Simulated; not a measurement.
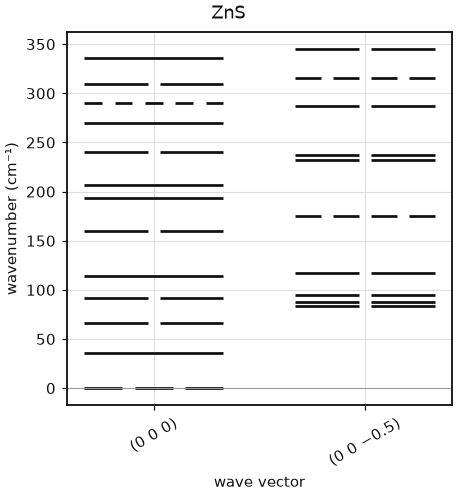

The picture above shows the phonon frequencies at several wave vectors (in fractions of the reciprocal vectors of the given cell) for ZnS, space group P4_2/mnm (No. 136) (cell built by us, not taken from a database). Imaginary frequencies are drawn as negative.

Starting cell:
```
CELL_PARAMETERS angstrom
6.63025 0.00000 0.00000
0.00000 6.63025 0.00000
0.00000 0.00000 3.86152
ATOMIC_POSITIONS crystal
Zn 0.67517 0.67517 0.00000
Zn 0.17517 0.82483 0.50000
Zn 0.82483 0.17517 0.50000
Zn 0.32483 0.32483 0.00000
S 0.81429 0.81429 0.50000
S 0.18571 0.18571 0.50000
S 0.68571 0.31429 0.00000
S 0.31429 0.68571 0.00000
```

Computed with an electronic-structure code: harmonic phonon frequencies at the irreducible points of a q mesh with atoms at rest in the given cell, q in fractions of the reciprocal cell vectors, no long-range term at q = 0, imaginary frequencies are negative, the first points where there are many; plane waves with PAW datasets. Level: PBE, no spin polarisation.

- wave cutoff: 420 eV
- k mesh: 4×4×8
- occupations: fixed
- pressure: 0 GPa
- phonon method: linear response
- q mesh: 1×1×2

> What do the frequencies say about stability?

No frequency is imaginary, so the structure is stable to these displacements at the wave vectors computed.

> Where does the highest mode lie?

The highest mode among the wave vectors computed lies at 345.1 cm⁻¹, at (0 0 −0.5) (at the zone centre itself the field of polar modes is left out).

Note: response not fully shown to be converged on the k mesh.

Time and hardware: the PBE phonon run behind this took 3.4 min (wall time) on 4 threads of Intel Xeon Platinum 8259CL (Skylake/Cascade Lake), with a peak memory of 2.5 GiB. Launch command: `dft run input.yaml --threads 4 --pin off --max-ram 8192MiB --backend cpu --events-out ev --progress --plain --runs-dir out`. The host was shared, and the program was a development build.
